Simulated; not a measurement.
# Ir(111) / 3 layers Zn(0001) / Ir(111): resistance against film thickness, part 2 of 3

How does the resistance across the layers grow with the film in Ir(111) / 3 layers Zn(0001) / Ir(111)?

unnamed code; plane-wave DFT, LDA, PAW files; ballistic transport by layer matching (Landauer), zero bias.

So far. Step 2 (With 3 layers): The lead's potential steps by 19 meV from period to period, small in itself. The program estimates the junction's conductance to 6.6 % from the k-mesh, 0.1 % from the leads' distance from neutral and 14 % from their steps. Step 3 (With 5 layers, film layers 5): The conductance of the junction is 7.6e14 S/m², 5.1 % under the 8.0e14 S/m² of the last finished run, within the error estimates, leads' steps apart, of 6.6 and 7.2 %. The estimate from the leads' steps, 12 %, is larger still.

## 4. With 6 layers, film layers 6

The stack now holds 6 film layers; the k-mesh follows the cell, and the energies span -0.27 to 0.27 eV.

System of this step: Ir(111) / 6 layers Zn(0001) / Ir(111). The cell holds 14 atoms: 8 Ir and 6 Zn. Cell: a = 2.715 Å, b = 2.715 Å, c = 32.070 Å, α = 92.4°, β = 87.6°, γ = 120.0°. It derives from Ir and Zn. Regions: lead, 8 atoms (8 Ir); films, 6 atoms (6 Zn). The structure is stacked along c, and the current runs across the ab planes.

input.yaml reads:

```yaml
crystal:
  lattice:
    - [2.7148657757, 0.0, 0.0]
    - [-1.3574328878, 2.3511427296, 0.0]
    - [1.3574328878, -0.7837142432, 32.0312330567]
  atoms:
    - { symbol: Ir, position: [0.9884660563, 0.0115339437, 0.034601831] }
    - { symbol: Ir, position: [0.2987315024, 0.7012684976, 0.1038054929] }
    - { symbol: Ir, position: [0.6089969484, 0.3910030516, 0.1730091548] }
    - { symbol: Ir, position: [0.9192623944, 0.0807376056, 0.2422128167] }
    - { symbol: Zn, position: [0.2286625979, 0.7713374021, 0.3140122064] }
    - { symbol: Zn, position: [0.5371975587, 0.4628024413, 0.3884073239] }
    - { symbol: Zn, position: [0.1790658529, 0.8209341471, 0.4628024413] }
    - { symbol: Zn, position: [0.4876008138, 0.5123991862, 0.5371975587] }
    - { symbol: Zn, position: [0.129469108, 0.870530892, 0.6115926761] }
    - { symbol: Zn, position: [0.4380040688, 0.5619959312, 0.6859877936] }
    - { symbol: Ir, position: [0.7474042722, 0.2525957278, 0.7577871833] }
    - { symbol: Ir, position: [0.0576697183, 0.9423302817, 0.8269908452] }
    - { symbol: Ir, position: [0.3679351643, 0.6320648357, 0.8961945071] }
    - { symbol: Ir, position: [0.6782006103, 0.3217993897, 0.965398169] }
kpoints:
  mp_grid: { grid: [16, 16, 1] }
hamiltonian:
  xc: lda
scf:
  occupations: { method: fermi_dirac, width: 0.1 }
output:
  transmission:
    leads: [[0, 1]]
    kmesh: [30, 30]
    e_range: [-0.27, 0.27]
    de: 0.036
  write_potential: true
  write_density: true
  volumetric_format: npy
```

Command:

```bash
dft run input.yaml --threads 4 --pin off --max-ram 8192MiB --backend cpu --events-out ev --progress --plain --runs-dir out
```

Numbers of over 12 decimals in the logs are rounded to 6 here.

The program printed:

```text
[...]
--- Transmission ---
  basis      : 55 plane waves across, 50 finite elements along
  points     : 241, standing for a mesh of 30 x 30
[...]
filled         : 8.3 meV under the level at which it is neutral
    channels       : 1.588889e0 a spin
[...]
slowest decay  : 0.0184 /Å at (0.3333, 0.3333)
  junction   : crystal 0 to crystal 0, 0.70 to 30.51 Å
    transmission   : 5.774186e-1 a spin
[...]
resistance     : 9.0815e-4 Ω µm² beyond half of each lead's own
[key lines of the parts left out:]
SCF converged after 11 iterations
Free energy (F): -112784.363912 eV
Fermi energy:    18.808789 eV
```

The job ended after 2.8 min (4 threads of Arm Neoverse V1, shared host; peak memory 1.6 GiB; 10 min of CPU time).

This step gave:

```yaml
free_energy: -112784.3639 eV
energy_at_zero_smearing: -112784.2055 eV
fermi_energy: 18.81 eV
step_of_the_lead_s_potential: 16.6 meV
lead_conductance_per_cell: 1.596 G₀
conductance_of_the_junction: 7.02e14 S/m²
junction_conductance_per_cell: 0.5784 G₀
estimated_errors_of_the_junction_s_conductance: 0.1, 0.1, 5.5, 12.3, 0.3 % (energy step, band edges, k-mesh, leads' steps, distance from neutral)
area_resistance_that_the_stack_adds_contact_term_taken_off_spin_by_spin: 0.9082 fΩ m²
```

Per spin. Table of transmission, zone mean by energy, zero at the Fermi level:

```
energy (eV)  transmission, zone mean
     -0.270                    0.520
     -0.234                    0.522
     -0.198                    0.533
     -0.162                    0.548
     -0.126                    0.586
     -0.090                    0.578
     -0.054                    0.579
     -0.018                    0.566
      0.018                    0.577
      0.054                    0.593
      0.090                    0.610
      0.126                    0.647
      0.162                    0.636
      0.198                    0.620
      0.234                    0.599
      0.270                    0.614
```

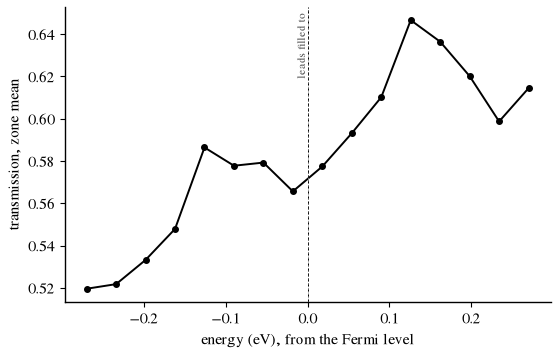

Transmission, zone mean against energy.

The conductance of the junction is 7.0e14 S/m², 7.1 % under the 7.6e14 S/m² of the last finished run, within the error estimates, leads' steps apart, of 7.2 and 5.5 %. The estimate from the leads' steps, 12 %, is larger still.

## 5. With 8 layers, film layers 8

The stack now holds 8 film layers; the k-mesh follows the cell, and the energies span -0.27 to 0.27 eV.

System of this step: Ir(111) / 8 layers Zn(0001) / Ir(111). The cell holds 16 atoms: 8 Ir and 8 Zn. Its edges and angles: a = 2.715 Å, b = 2.715 Å, c = 36.831 Å, α = 92.1°, β = 87.9°, γ = 120.0°. It derives from Ir and Zn. Regions: lead, 8 atoms (8 Ir); films, 8 atoms (8 Zn). The structure is stacked along c, and the current runs across the ab planes.

input.yaml reads:

```yaml
crystal:
  lattice:
    - [2.7148657757, 0.0, 0.0]
    - [-1.3574328878, 2.3511427296, 0.0]
    - [1.3574328878, -0.7837142432, 36.7971677463]
  atoms:
    - { symbol: Ir, position: [0.9899599219, 0.0100400781, 0.0301202342] }
    - { symbol: Ir, position: [0.3032130991, 0.6967869009, 0.0903607027] }
    - { symbol: Ir, position: [0.6164662763, 0.3835337237, 0.1506011712] }
    - { symbol: Ir, position: [0.9297194534, 0.0702805466, 0.2108416397] }
    - { symbol: Zn, position: [0.2422194534, 0.7577805466, 0.2733416397] }
    - { symbol: Zn, position: [0.5539662763, 0.4460337237, 0.3381011712] }
    - { symbol: Zn, position: [0.1990464324, 0.8009535676, 0.4028607027] }
    - { symbol: Zn, position: [0.5107932553, 0.4892067447, 0.4676202342] }
    - { symbol: Zn, position: [0.1558734114, 0.8441265886, 0.5323797658] }
    - { symbol: Zn, position: [0.4676202342, 0.5323797658, 0.5971392973] }
    - { symbol: Zn, position: [0.1127003904, 0.8872996096, 0.6618988288] }
    - { symbol: Zn, position: [0.4244472132, 0.5755527868, 0.7266583603] }
    - { symbol: Ir, position: [0.7369472132, 0.2630527868, 0.7891583603] }
    - { symbol: Ir, position: [0.0502003904, 0.9497996096, 0.8493988288] }
    - { symbol: Ir, position: [0.3634535676, 0.6365464324, 0.9096392973] }
    - { symbol: Ir, position: [0.6767067447, 0.3232932553, 0.9698797658] }
kpoints:
  mp_grid: { grid: [16, 16, 1] }
hamiltonian:
  xc: lda
scf:
  occupations: { method: fermi_dirac, width: 0.1 }
output:
  transmission:
    leads: [[0, 1]]
    kmesh: [30, 30]
    e_range: [-0.27, 0.27]
    de: 0.036
  write_potential: true
  write_density: true
  volumetric_format: npy
```

The program printed:

```text
[...]
Crystal: 16 atoms, lattice volume = 234.878 Å³
Basis set: ecut = 420 eV, 4647 PW (Γ)
Bands: 140, of which v1, the nominal top of the filled ones, is band 116 counted from 1 (115 counted from 0)
Symmetry: 4 space group operations
k-points: 73 of 256
[...]
--- Transmission ---
  basis      : 55 plane waves across, 56 finite elements along
  points     : 241, standing for a mesh of 30 x 30
[...]
filled         : 9.1 meV under the level at which it is neutral
    channels       : 1.588889e0 a spin
[...]
slowest decay  : 0.0206 /Å at (0.3333, 0.3333)
  junction   : crystal 0 to crystal 0, 0.70 to 35.28 Å
    transmission   : 5.336835e-1 a spin
[...]
resistance     : 1.0184e-3 Ω µm² beyond half of each lead's own
[key lines of the parts left out:]
SCF converged after 11 iterations
Free energy (F): -119276.764415 eV
Fermi energy:    17.763937 eV
```

The job ended after 3.3 min (4 threads; peak memory 2 GiB).

This step gave:

```yaml
free_energy: -119276.7644 eV
energy_at_zero_smearing: -119276.5990 eV
fermi_energy: 17.76 eV
step_of_the_lead_s_potential: 15.8 meV
conductance_of_the_junction: 6.52e14 S/m²
junction_conductance_per_cell: 0.5369 G₀
estimated_errors_of_the_junction_s_conductance: 0.1, 0.1, 5.8, 30.4, 0.2 % (energy step, band edges, k-mesh, leads' steps, distance from neutral)
area_resistance_that_the_stack_adds_contact_term_taken_off_spin_by_spin: 1.018 fΩ m²
```

Per spin. Transmission, zone mean against energy, zero at the Fermi level:

```csv
energy (eV),"transmission, zone mean"
-0.270,0.443
-0.234,0.461
-0.198,0.474
-0.162,0.480
-0.126,0.507
-0.090,0.534
-0.054,0.539
-0.018,0.531
0.018,0.534
0.054,0.541
0.090,0.572
0.126,0.582
0.162,0.609
0.198,0.575
0.234,0.539
0.270,0.541
```

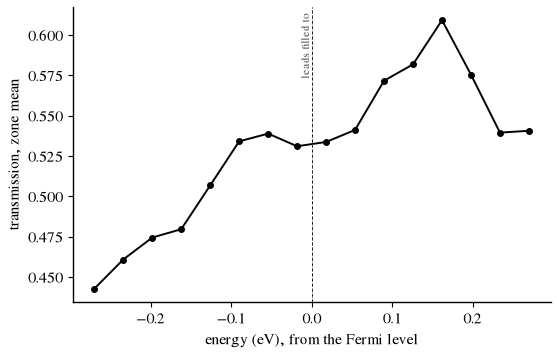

Transmission, zone mean against energy.

The conductance of the junction is 6.5e14 S/m², 7.2 % under the 7.0e14 S/m² of the last finished run, no more than the error estimates, leads' steps apart, of 5.5 and 5.8 % together. The estimate from the leads' steps, 30 %, is larger still.

## 6. With 10 layers, film layers 10

The stack now holds 10 film layers; the k-mesh follows the cell, and the energies span -0.27 to 0.27 eV.

System of this step: Ir(111) / 10 layers Zn(0001) / Ir(111). The cell holds 18 atoms: 8 Ir and 10 Zn. Cell: a = 2.715 Å, b = 2.715 Å, c = 41.593 Å, α = 91.9°, β = 88.1°, γ = 120.0°. It derives from Ir and Zn. Regions: lead, 8 atoms (8 Ir); films, 10 atoms (10 Zn). The structure is stacked along c, and the current runs across the ab planes.

input.yaml reads:

```yaml
crystal:
  lattice:
    - [2.7148657757, 0.0, 0.0]
    - [-1.3574328878, 2.3511427296, 0.0]
    - [1.3574328878, -0.7837142432, 41.5631024358]
  atoms:
    - { symbol: Ir, position: [0.991111192, 0.008888808, 0.026666424] }
    - { symbol: Ir, position: [0.3066669093, 0.6933330907, 0.079999272] }
    - { symbol: Ir, position: [0.6222226267, 0.3777773733, 0.1333321199] }
    - { symbol: Ir, position: [0.937778344, 0.062221656, 0.1866649679] }
    - { symbol: Zn, position: [0.2526672491, 0.7473327509, 0.2419982527] }
    - { symbol: Zn, position: [0.5668893419, 0.4331106581, 0.2993319743] }
    - { symbol: Zn, position: [0.214444768, 0.785555232, 0.3566656959] }
    - { symbol: Zn, position: [0.5286668608, 0.4713331392, 0.4139994176] }
    - { symbol: Zn, position: [0.1762222869, 0.8237777131, 0.4713331392] }
    - { symbol: Zn, position: [0.4904443797, 0.5095556203, 0.5286668608] }
    - { symbol: Zn, position: [0.1379998059, 0.8620001941, 0.5860005824] }
    - { symbol: Zn, position: [0.4522218986, 0.5477781014, 0.6433343041] }
    - { symbol: Zn, position: [0.0997773248, 0.9002226752, 0.7006680257] }
    - { symbol: Zn, position: [0.4139994176, 0.5860005824, 0.7580017473] }
    - { symbol: Ir, position: [0.7288883226, 0.2711116774, 0.8133350321] }
    - { symbol: Ir, position: [0.04444404, 0.95555596, 0.8666678801] }
    - { symbol: Ir, position: [0.3599997573, 0.6400002427, 0.920000728] }
    - { symbol: Ir, position: [0.6755554747, 0.3244445253, 0.973333576] }
kpoints:
  mp_grid: { grid: [16, 16, 1] }
hamiltonian:
  xc: lda
scf:
  occupations: { method: fermi_dirac, width: 0.1 }
output:
  transmission:
    leads: [[0, 1]]
    kmesh: [30, 30]
    e_range: [-0.27, 0.27]
    de: 0.036
  write_potential: true
  write_density: true
  volumetric_format: npy
```

The program printed:

```text
[...]
Crystal: 18 atoms, lattice volume = 265.299 Å³
Basis set: ecut = 420 eV, 5233 PW (Γ)
Bands: 154, of which v1, the nominal top of the filled ones, is band 128 counted from 1 (127 counted from 0)
Symmetry: 4 space group operations
k-points: 73 of 256
[...]
--- Transmission ---
  basis      : 55 plane waves across, 62 finite elements along
  points     : 241, standing for a mesh of 30 x 30
[...]
filled         : 8.6 meV under the level at which it is neutral
    channels       : 1.588889e0 a spin
[...]
slowest decay  : 0.0193 /Å at (0.3333, 0.3333)
  junction   : crystal 0 to crystal 0, 0.70 to 40.04 Å
    transmission   : 5.509875e-1 a spin
[...]
resistance     : 1.0018e-3 Ω µm² beyond half of each lead's own
[key lines of the parts left out:]
SCF converged after 12 iterations
Free energy (F): -125769.156749 eV
Fermi energy:    16.957898 eV
```

It took 4 min on 4 threads; peak memory 2.4 GiB; 14 min of CPU time.

Numbers from this step:

```yaml
free_energy: -125769.1567 eV
energy_at_zero_smearing: -125768.9823 eV
fermi_energy: 16.96 eV
step_of_the_lead_s_potential: 16.2 meV
conductance_of_the_junction: 6.59e14 S/m²
junction_conductance_per_cell: 0.5427 G₀
estimated_errors_of_the_junction_s_conductance: 0.1, 0.2, 5.8, 13.1, 0.3 % (energy step, band edges, k-mesh, leads' steps, distance from neutral)
area_resistance_that_the_stack_adds_contact_term_taken_off_spin_by_spin: 1.002 fΩ m²
```

Per spin. The transmission, zone mean by energy, zero at the Fermi level:

```csv
energy (eV),"transmission, zone mean"
-0.270,0.458
-0.234,0.472
-0.198,0.480
-0.162,0.493
-0.126,0.527
-0.090,0.536
-0.054,0.536
-0.018,0.532
0.018,0.551
0.054,0.540
0.090,0.570
0.126,0.563
0.162,0.564
0.198,0.528
0.234,0.509
0.270,0.497
```

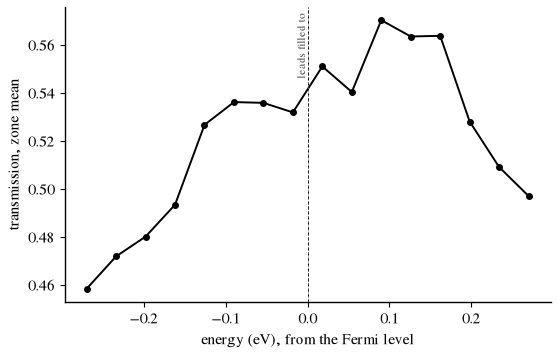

Transmission, zone mean, plotted against energy.

The conductance of the junction is 6.6e14 S/m², 1.1 % over the 6.5e14 S/m² of the last finished run, within the error estimates, leads' steps apart, of 5.8 and 5.8 %. The estimate from the leads' steps, 13 %, is larger still.

## 7. The ladder

Times are for 4 threads of Arm Neoverse V1, shared host. The runs compared:

| no. | film layers | area resistance that the stack adds (contact term taken off, spin by spin) (fΩ m²) | conductance of the junction (S/m²) | time | memory (GiB) |
| --- | --- | --- | --- | --- | --- |
| 1 | 3 | 0.7403 | 7.96e14 | 1.9 min | 0.79 |
| 2 | 5 | 0.8079 | 7.56e14 | 73 s | 1.0 |
| 3 | 6 | 0.9082 | 7.02e14 | 2.8 min | 1.6 |
| 4 | 8 | 1.018 | 6.52e14 | 3.3 min | 2.0 |
| 5 | 10 | 1.002 | 6.59e14 | 4 min | 2.4 |

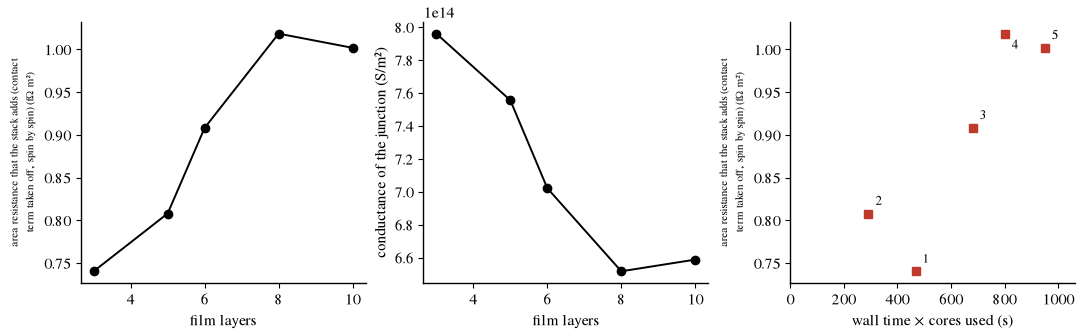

The series as plots; the last panel sets the first result against cost, with the runs numbered as in the table.

[end of part 2 of 3]

[Logs are printed without paths, hosts, clocks, repeated set-up lines and the standing remarks that a program may print on its own settings, such as how far it seeks lower states.]

[Hosts, paths, dates, database ids (printed as entryN), source tags and the programs' standing remarks are cut or masked in the printed files.]
